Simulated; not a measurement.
**What a change does: geometry relaxation on InGa₅As₆**

System: InGa₅As₆ (P-4m2, 12 atoms in the cell).
Method of run A: DFT, PBE, plane waves, PAW, no spin polarisation.

The structure was made by a generator, so it may or may not be a known phase. Text and figures count atoms from 1; the logs count them from 0 in places.

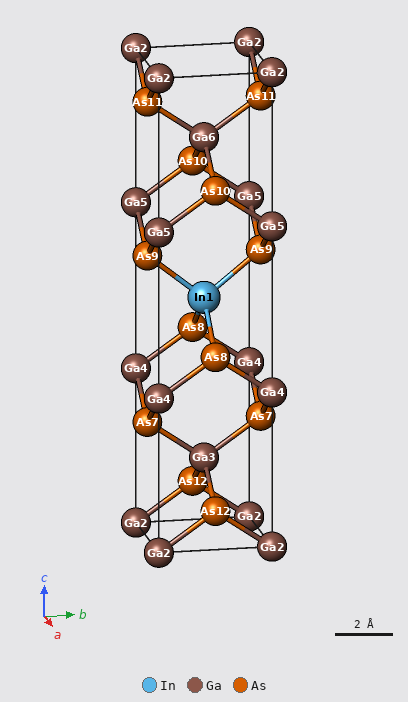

Fig. 1: The input geometry (ball-and-stick view of the cell of the calculation, seen slightly off an axis; atoms are numbered from 1 in the order of the input). An atom can appear more than once, as a periodic image. Near neighbours in the periodic cell (some may lie outside the picture): In has 4 As at 2.64 Å; Ga has 4 As at 2.49 to 2.50 Å; As has 4 Ga at 2.50 Å; As has 2 Ga at 2.49 Å and 2 In at 2.64 Å.

Input file, run A:
```yaml
crystal:
  lattice:
    - [4.1097933, 0.0, 0.0]
    - [0.0, 4.1097933, 0.0]
    - [0.0, 0.0, 17.5117382]
  atoms:
    - { symbol: In, position: [0.5, 0.5, 0.5] }
    - { symbol: Ga, position: [0.0, 0.0, 0.0] }
    - { symbol: Ga, position: [0.5, 0.5, 0.162448] }
    - { symbol: Ga, position: [0.0, 0.0, 0.324987] }
    - { symbol: Ga, position: [0.0, 0.0, 0.675013] }
    - { symbol: Ga, position: [0.5, 0.5, 0.837552] }
    - { symbol: As, position: [0.5, 0.0, 0.243662] }
    - { symbol: As, position: [0.0, 0.5, 0.40556] }
    - { symbol: As, position: [0.5, 0.0, 0.59444] }
    - { symbol: As, position: [0.0, 0.5, 0.756338] }
    - { symbol: As, position: [0.5, 0.0, 0.918787] }
    - { symbol: As, position: [0.0, 0.5, 0.081213] }
basis:
  ecutwfc: 420
kpoints:
  mp_grid: { grid: [10, 10, 2], shift: [0.5, 0.5, 0.5] }
hamiltonian:
  xc: pbe
scf:
  occupations: { method: methfessel_paxton, width: 0.1 }
output:
  forces: true
  eigenvalues: true
  stress: true
relax:
  adjacent_minimum: "off"
  f_tol: 0.001
  max_steps: 60
  cell: { stress_tol: 0.01 }
```

Launched with:
```bash
dft run input.yaml --threads 4 --pin off --max-ram 8192MiB --backend cpu --events-out ev --progress --plain --runs-dir out
```

Hardware: 4 threads of Arm Neoverse V2, 24 GiB of memory available, shared host.

Output, shortened to warnings, some set-up lines, iterations and results (run A):
```
Basis set: ecut = 420 eV, 5779 PW (Γ), exchange–correlation on 60×60×240 points (8 copies of the dense FFT grid, shifted against one another)
Symmetry: 8 space group operations
k-points: 15 of 200 (time reversal used)
Initial density: superposition of atomic densities (neutral atoms: chi_scale 0, normalization atom), corrected by the library's trained network
[...]
SCF iter   1: F=—  HF=-53653.657510 eV  |F-HF|=—  |Δ(HF+E_count)|=         —  Δρ=1.96e-3  dr2=2.46e-2  ethr=1.77e-3  ⟨swp⟩=5.7  Hψ=5352  notcnv=0  defer=6
SCF iter   2: F=—  HF=-53653.647505 eV  |F-HF|=—  |Δ(HF+E_count)|=   1.00e-2  S|Δr|=    0.00e0  Δρ=1.12e-3  dr2=5.85e-3  ethr=1.47e-5  ⟨swp⟩=2.0  Hψ=2265  notcnv=0  defer=6
SCF iter   3: F=—  HF=-53653.646686 eV  |F-HF|=—  |Δ(HF+E_count)|=   8.19e-4  S|Δr|=    0.00e0  Δρ=4.90e-4  dr2=1.54e-3  ethr=3.48e-6  ⟨swp⟩=2.0  Hψ=2177  notcnv=0  defer=6
SCF iter   4: F=—  HF=-53653.646762 eV  |F-HF|=—  |Δ(HF+E_count)|=   7.63e-5  S|Δr|=    0.00e0  Δρ=1.98e-4  dr2=1.87e-4  ethr=9.17e-7  ⟨swp⟩=2.5  Hψ=2005  notcnv=0  defer=6
SCF iter   5: F=—  HF=-53653.646881 eV  |F-HF|=—  |Δ(HF+E_count)|=   1.19e-4  S|Δr|=    0.00e0  Δρ=7.49e-5  dr2=5.37e-5  ethr=1.11e-7  ⟨swp⟩=2.0  Hψ=2238  notcnv=0  defer=6
[... 26 lines ...]
SCF iter   5: F=—  HF=-53653.647036 eV  |F-HF|=—  |Δ(HF+E_count)|=   3.49e-9  S|Δr|=    0.00e0  Δρ=1.09e-7  dr2=6.77e-11  ethr=1.00e-12  ⟨swp⟩=1.0  Hψ=1515  notcnv=0
SCF iter   6: F=—  HF=-53653.647036 eV  |F-HF|=—  |Δ(HF+E_count)|=  1.67e-10  S|Δr|=    0.00e0  Δρ=5.94e-8  dr2=3.75e-11  ethr=1.00e-12  ⟨swp⟩=1.0  Hψ=1515  notcnv=0
SCF iter   7: F=-53653.647036 eV  HF=-53653.647036 eV  |F-HF|=1.46e-11  |Δ(HF+E_count)|=  5.82e-11  S|Δr|=    0.00e0  Δρ=3.27e-8  dr2=2.19e-12  ethr=1.00e-12  ⟨swp⟩=4.1  …
SCF 4 converged in 7 iterations: F = -53653.647036 eV  dr2 = 2.19e-12
relax step   4: F+E_penalty+E_count = -53653.64703550 eV  Δ(F+E_penalty+E_count) = +1.513e-5 eV  max|allowed force component| = 5.577e-4 eV/Å  Δτ_max = 0.0000 Å  P = +0.000 …
basis re-selected at this cell: Δ(F+E_penalty+E_count) = +1.513e-5 eV, ΔP = +0.000 GPa vs the last step (what re-selecting the basis moved, of the pressure what is left beyond the Pulay correction that the steps carried, after the strain that the cell walked since its last selection, with what the …
SCF converged after 7 iterations
Stability not checked: this state was not tested for a lower state beside it, because cold or Methfessel-Paxton smearing, or corrected tetrahedra, fill the levels in a way that the test cannot read (fill_not_monotonic; see scf.lower_state_search)
Free energy (F): -53653.647036 eV
Harris-Foulkes:  -53653.647036 eV  (|F-HF|=1.46e-11)
Internal energy: -53653.647036 eV  (E = F + TS)
E sigma→0 (E₀):  -53653.647036 eV
Fermi energy:    7.912641 eV
Step filling:    the computed levels leave a gap of 0.9785 eV = 9.8 smearing widths at the electron count; against every level under it full and every level over it empty, smearing changes F+E_penalty+E_count by +8.70e-11 meV and its σ→0 estimate by -9.74e-10 meV
--- Per-component energies (eV) ---
  E_band       = -1969.256418
  E_kinetic    = 1436.093919
  E_local      = -23516.427150  (includes V_loc(G=0)·N_el)
  E_nonlocal   = -1532.209307
  E_hartree    = 11737.854692
  E_xc         = -1032.894764
  E_vxc        = -860.652536  (∫ρ·V_xc dr)
  E_paw        = -25112.843316  (= ΣΔE_a)
  E_vpaw       = -971.770063  (= ΣTr[D̂ρ^β])
  E_aug_tail   = -0.000514  (compensation charges beyond the density's cutoff)
  E_ewald      = -15633.220596
  E_smearing   = 0.000000  (= −TS)
  E_closure    = -0.000000  (closes the sum)
  Σ components = -53653.647036   (vs F -53653.647036, Δ=0.00e0)
--- Forces (eV/Å), atoms counted from 1 ---
  atom   1  In    -0.00000000     0.00000000     0.00000000
  atom   2  Ga    -0.00000000     0.00000000     0.00000000
  atom   3  Ga    -0.00000000     0.00000000    -0.00001851
  atom   4  Ga    -0.00000000     0.00000000     0.00055771
  atom   5  Ga    -0.00000000     0.00000000    -0.00055771
  atom   6  Ga    -0.00000000     0.00000000     0.00001851
  atom   7  As     0.00000000    -0.00000000    -0.00015747
  atom   8  As     0.00000000    -0.00000000    -0.00041818
  atom   9  As     0.00000000    -0.00000000     0.00041818
  atom  10  As     0.00000000    -0.00000000     0.00015747
[...]
```

The input of run B differs as follows (lines with − go, lines with + come):
```diff
-  mp_grid: { grid: [10, 10, 2], shift: [0.5, 0.5, 0.5] }
+  mp_grid: { grid: [10, 10, 2] }
-  occupations: { method: methfessel_paxton, width: 0.1 }
+  occupations: { method: fermi_dirac, width: 0.15 }
```

Predict how the results change.

The energy of run B (smearing taken to zero) is 0.7 meV per atom higher, the joint effect of these numerical settings, which can't be told apart here. The gap of 0.98 eV on the mesh closes. Between meshes this is a matter of sampling: the true gap is no larger than the smaller value. The number of SCF iterations is the same. The irreducible k-points go from 15 to 42. On the same kind of shared host run B took about 2.6 times as long.

Output, shortened to warnings, some set-up lines, iterations and results (run B):
```
Basis set: ecut = 420 eV, 5779 PW (Γ), exchange–correlation on 60×60×240 points (8 copies of the dense FFT grid, shifted against one another)
Symmetry: 8 space group operations
k-points: 42 of 200
Initial density: superposition of atomic densities (neutral atoms: chi_scale 0, normalization atom), corrected by the library's trained network
[...]
SCF iter   1: F=—  HF=-53653.657761 eV  |F-HF|=—  |Δ(HF+E_count)|=         —  Δρ=1.97e-3  dr2=2.46e-2  ethr=1.77e-3  ⟨swp⟩=5.6  Hψ=15244  notcnv=0  defer=8
SCF iter   2: F=—  HF=-53653.647840 eV  |F-HF|=—  |Δ(HF+E_count)|=   9.92e-3  Δρ=1.15e-3  dr2=5.95e-3  ethr=1.46e-5  ⟨swp⟩=2.0  Hψ=6433  notcnv=0  defer=9
SCF iter   3: F=—  HF=-53653.646975 eV  |F-HF|=—  |Δ(HF+E_count)|=   8.65e-4  Δρ=4.95e-4  dr2=1.61e-3  ethr=3.54e-6  ⟨swp⟩=2.0  Hψ=6502  notcnv=0  defer=9
SCF iter   4: F=—  HF=-53653.647052 eV  |F-HF|=—  |Δ(HF+E_count)|=   7.63e-5  Δρ=2.05e-4  dr2=2.02e-4  ethr=9.57e-7  ⟨swp⟩=2.1  Hψ=5245  notcnv=0  defer=9
SCF iter   5: F=—  HF=-53653.647170 eV  |F-HF|=—  |Δ(HF+E_count)|=   1.19e-4  Δρ=8.51e-5  dr2=9.64e-5  ethr=1.20e-7  ⟨swp⟩=2.0  Hψ=6523  notcnv=0  defer=9
[... 26 lines ...]
SCF iter   6: F=—  HF=-53653.647304 eV  |F-HF|=—  |Δ(HF+E_count)|=  1.31e-10  Δρ=8.71e-8  dr2=3.66e-11  ethr=1.00e-12  ⟨swp⟩=1.2  Hψ=4336  notcnv=0
SCF iter   7: F=—  HF=-53653.647304 eV  |F-HF|=—  |Δ(HF+E_count)|=  4.37e-11  Δρ=4.01e-8  dr2=7.12e-12  ethr=1.00e-12  ⟨swp⟩=1.0  Hψ=4326  notcnv=0
SCF iter   8: F=-53653.647304 eV  HF=-53653.647304 eV  |F-HF|=0.00e0  |Δ(HF+E_count)|=  1.46e-11  Δρ=2.01e-8  dr2=1.64e-12  ethr=1.00e-12  ⟨swp⟩=5.0  Hψ=15289  notcnv=0
SCF 4 converged in 8 iterations: F = -53653.647304 eV  dr2 = 1.64e-12
relax step   4: F+E_penalty+E_count = -53653.64730372 eV  Δ(F+E_penalty+E_count) = -1.241e-5 eV  max|allowed force component| = 2.700e-4 eV/Å  Δτ_max = 0.0000 Å  P = +0.003 …
basis re-selected at this cell: Δ(F+E_penalty+E_count) = -1.241e-5 eV, ΔP = -0.000 GPa vs the last step (what re-selecting the basis moved, of the pressure what is left beyond the Pulay correction that the steps carried, after the strain that the cell walked since its last selection, with what the …
SCF converged after 8 iterations
Free energy (F): -53653.647304 eV
Harris-Foulkes:  -53653.647304 eV  (|F-HF|=0.00e0)
Internal energy: -53653.629371 eV  (E = F + TS)
E sigma→0 (E₀):  -53653.638337 eV
Entropy (-TS):   -0.017933 eV (-1.494 meV/atom)
Fermi energy:    7.850833 eV
--- Per-component energies (eV) ---
  E_band       = -1969.973894
  E_kinetic    = 1436.063004
  E_local      = -23520.814673  (includes V_loc(G=0)·N_el)
  E_nonlocal   = -1532.262357
  E_hartree    = 11739.657836
  E_xc         = -1032.894188
  E_vxc        = -860.643606  (∫ρ·V_xc dr)
  E_paw        = -25112.759500  (= ΣΔE_a)
  E_vpaw       = -971.631389  (= ΣTr[D̂ρ^β])
  E_aug_tail   = -0.000528  (compensation charges beyond the density's cutoff)
  E_ewald      = -15630.618965
  E_smearing   = -0.017933  (= −TS)
  E_closure    = 0.000000  (closes the sum)
  Σ components = -53653.647304   (vs F -53653.647304, Δ=0.00e0)
--- Forces (eV/Å), atoms counted from 1 ---
  atom   1  In     0.00000000     0.00000000     0.00000000
  atom   2  Ga     0.00000000     0.00000000     0.00000000
  atom   3  Ga     0.00000000     0.00000000     0.00005821
  atom   4  Ga     0.00000000     0.00000000     0.00017998
  atom   5  Ga     0.00000000    -0.00000000    -0.00017998
  atom   6  Ga     0.00000000    -0.00000000    -0.00005821
  atom   7  As    -0.00000000    -0.00000000    -0.00013593
  atom   8  As    -0.00000000     0.00000000    -0.00027003
  atom   9  As    -0.00000000    -0.00000000     0.00027003
  atom  10  As    -0.00000000     0.00000000     0.00013593
  atom  11  As    -0.00000000     0.00000000    -0.00002256
  atom  12  As    -0.00000000    -0.00000000     0.00002256
  max |Σ_I F_I| component: 3.18e-16 eV/Å
--- Stress (GPa, compression-positive) ---
        0.003394       0.000000       0.000000
        0.000000       0.003394      -0.000000
        0.000000      -0.000000       0.003647
  P = ⅓ Tr σ = 0.0035 GPa (0.035 kbar)
--- Relaxed structure (3 steps of the walk, 3 accepted, 1 SCFs on fresh bases) ---
[...]
```

The two runs side by side:

| quantity | run A | run B |
| --- | --- | --- |
| outcome | converged | converged |
| free energy per atom (eV) | −4471.1373 | −4471.1373 |
| energy per atom, smearing taken to zero (eV) | −4471.1373 | −4471.1365 |
| gap on the mesh (eV) | 0.98 | 0.00 |
| pressure (GPa) | 0.00 | 0.00 |
| volume per atom (Å³) | 24.64 | 24.65 |
| largest force (eV/Å) | 0.001 | 0.000 |
| SCF iterations | 28 | 28 |
| irreducible k-points | 15 | 42 |
| wall time (shared host) | 57 s | 2.5 min |
